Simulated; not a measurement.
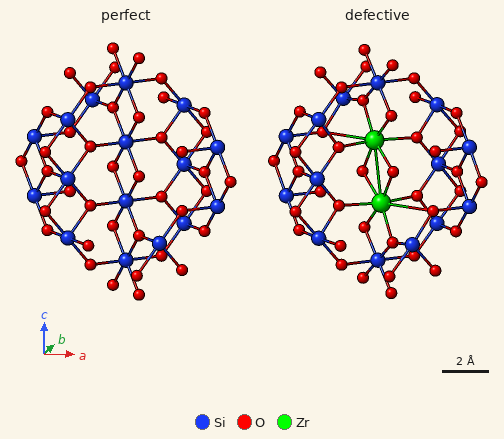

Left: perfect SiO2. Right: the same region with a pair of point defects, after relaxing the atoms in a supercell of 72 sites. Style: ball-and-stick. Shown: the atoms within 5.5 Å of one point, in a slice 5.0 Å thick across the line of sight, slightly off an axis.

These are results of an electronic-structure code, DFT, PBEsol, PAW, plane waves, not measurements. Set-up: plane-wave cutoff 420 eV; k-point mesh 1 × 1 × 1; mesh shifted by (0.25, 0.25, 0.25); no spin polarisation. Fermi-Dirac smearing of 0.01 eV. The axes drawn are those of the host's conventional cell.

### What kind of defect was made?

Two silicon atoms are replaced by zirconium, the two sites 2.7 Å apart.

The charge state of the cell is 0.

### What does the relaxation do around it?

One site: in the host the Si atom has 6 O at 1.77 to 1.81 Å; the Zr atom ends with 6 O at 1.90 to 2.04 Å. The other site: in the host the Si atom has 6 O at 1.77 to 1.81 Å; the Zr atom ends with 6 O at 1.90 to 2.04 Å. Of the host's atoms, an oxygen atom moves furthest from its site, by 0.33 Å. The Zr atom itself moves about 0.30 Å from where it was put, the exact value depending on how a shift of the host is counted. The Zr atom itself moves about 0.30 Å from where it was put, the exact value depending on how a shift of the host is counted.

Limits of the set-up: the periodic images lie only 8.0 Å apart, so the values are limited by the cell's size.

The PBEsol relaxation behind this (72 atoms in its input) took 42 s on 7 threads of Arm Neoverse V2. The command was `dft run in.yaml --threads 7 --pin off --max-ram 13300MiB --runs-dir r --events-out ev --progress --plain`. The machine was shared with other jobs. The program was a development build.
